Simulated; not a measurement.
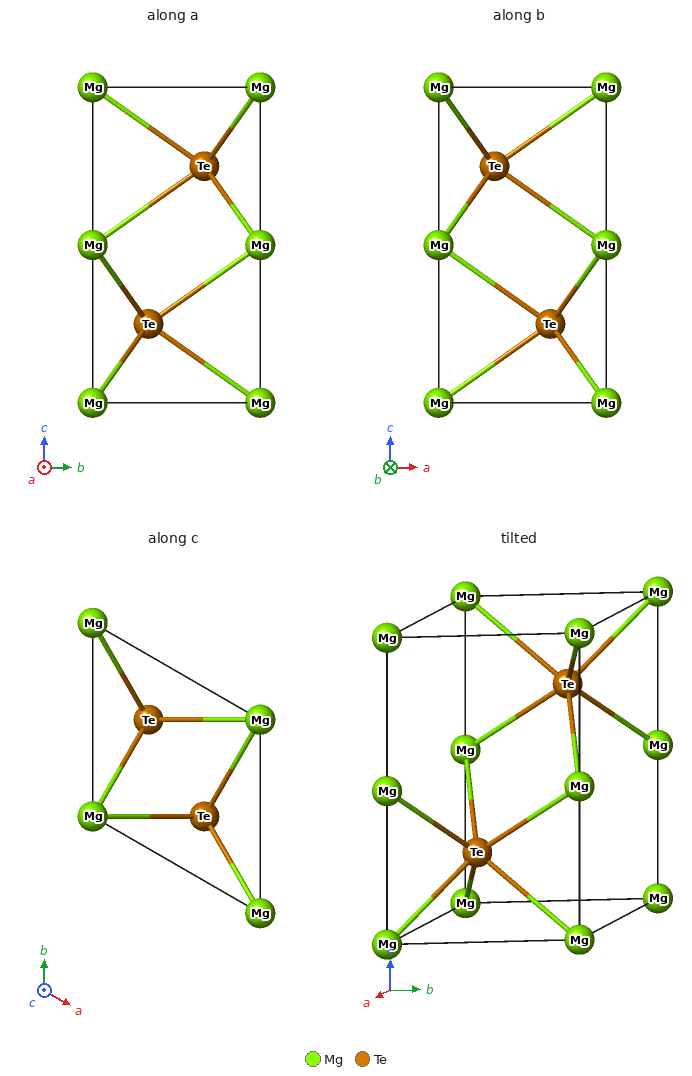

A ball-and-stick rendering, viewed along the a axis, along the b axis, along the c axis and slightly off an axis. The conventional unit cell is drawn as a box.

Lattice parameters: a = 4.2102 Å, b = 4.2102 Å, c = 6.8611 Å, α = 90.000°, β = 90.000°, γ = 120.000°.

**Reconstruct the structure as a CIF with its space group and independent sites.**

```cif
data_structure
_symmetry_space_group_name_H-M 'P 63/m m c'
_symmetry_Int_Tables_number 194
_cell_length_a 4.2102
_cell_length_b 4.2102
_cell_length_c 6.8611
_cell_angle_alpha 90.000
_cell_angle_beta 90.000
_cell_angle_gamma 120.000
_cell_volume 105.33
loop_
_atom_site_label
_atom_site_type_symbol
_atom_site_symmetry_multiplicity
_atom_site_Wyckoff_symbol
_atom_site_fract_x
_atom_site_fract_y
_atom_site_fract_z
_atom_site_occupancy
Mg1 Mg 2 a 0.0000 0.0000 0.5000 1
Te1 Te 2 d 0.3333 0.6667 0.7500 1
```

Provenance: a structure type filled with these elements by a generator (whether the compound takes this form wasn't checked). Earlier steps of the study, as a rule a relaxation of our own, may have changed the cell and positions, so they can lie some per cent off the listed ones. It was the input of a calculation with the program.

Time and hardware: the PBE dynamics run behind this (16 atoms in its input) took 3.2 min of wall time on 4 threads of Intel Xeon 6975P-C (Granite Rapids), with a peak memory of 1.8 GiB. The command was `dft run input.yaml --threads 4 --pin off --max-ram 3686MiB --backend cpu --events-out ev --progress --plain --runs-dir out`. The host was shared, and the program was a development build.
